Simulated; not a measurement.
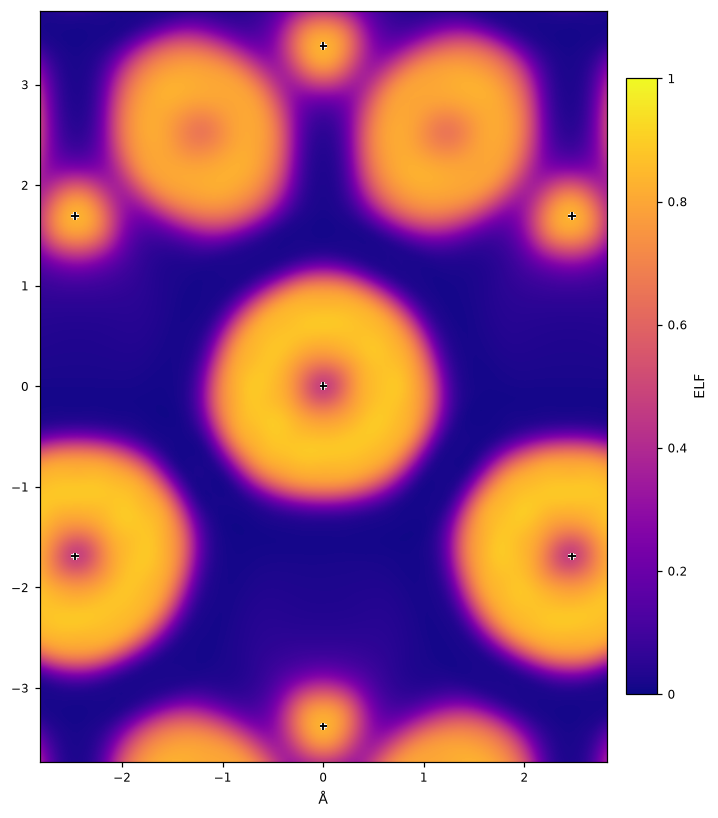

The ELF on a plane through atoms (crosses mark nuclei in the plane).

Method: DFT, r2SCAN+rVV10, plane waves, PAW.

Candidates:
A. KHF$_{2}$, a = 4.94 Å, b = 4.94 Å, c = 6.76 Å, α = 90.00°, β = 90.00°, γ = 90.00°. Space group I-42d; a cell that goes back to a database of computed crystals (as listed there, or changed since), not necessarily the ambient phase; started from the GaCuS2-122 prototype, which need not be the ambient phase.
B. ZnO, a = 2.86 Å, b = 10.01 Å, c = 2.92 Å, α = 90.00°, β = 90.00°, γ = 90.00°. Space group Cmcm; a cell that goes back to a database of computed crystals (as listed there, or changed since), not necessarily the ambient phase; started from the InSe-12 prototype, which need not be the ambient phase.

Question: Which candidate gave the map?

Answer: Candidate A: KHF$_{2}$ on the (010) plane of the conventional cell, which holds K and H. K–H (2.99 Å): the ELF is about 0 at the midpoint.

Wall-clock times: r2SCAN+rVV10 relaxation (8 atoms), 37 s on 4 threads of Arm Neoverse V1; r2SCAN+rVV10 single point (4 atoms), 52 s on 2 threads of Arm Neoverse N1. This isn't a like-for-like benchmark. The hosts were shared, so the times are rough. The program was a development build.
